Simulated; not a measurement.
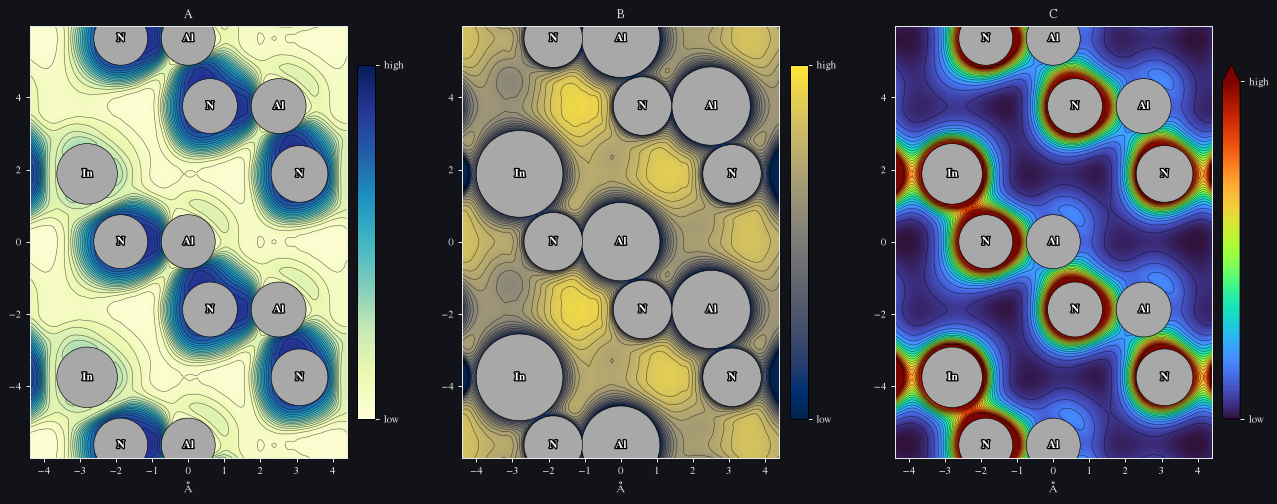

Al2InN3: 3 fields on the (110) plane of the conventional cell, with unlabelled colour scales. Grey discs cover the atomic cores.

Space group P3m1; a structure generated by program, which may or may not match a known phase.

Theory: DFT PBE, scalar-relativistic, plane waves, PAW.

The panels show electron localisation function, electrostatic potential energy of an electron and valence pseudo-density in some order. Assign them.

Panel A: electron localisation function. Panel B: electrostatic potential energy of an electron (low next to the atoms, rising into the space between them). Panel C: valence pseudo-density.

The PBE cell relaxation behind this took 1.7 min on one thread of Intel Xeon at 2.5 GHz (Skylake/Cascade Lake). Shared host; development build.
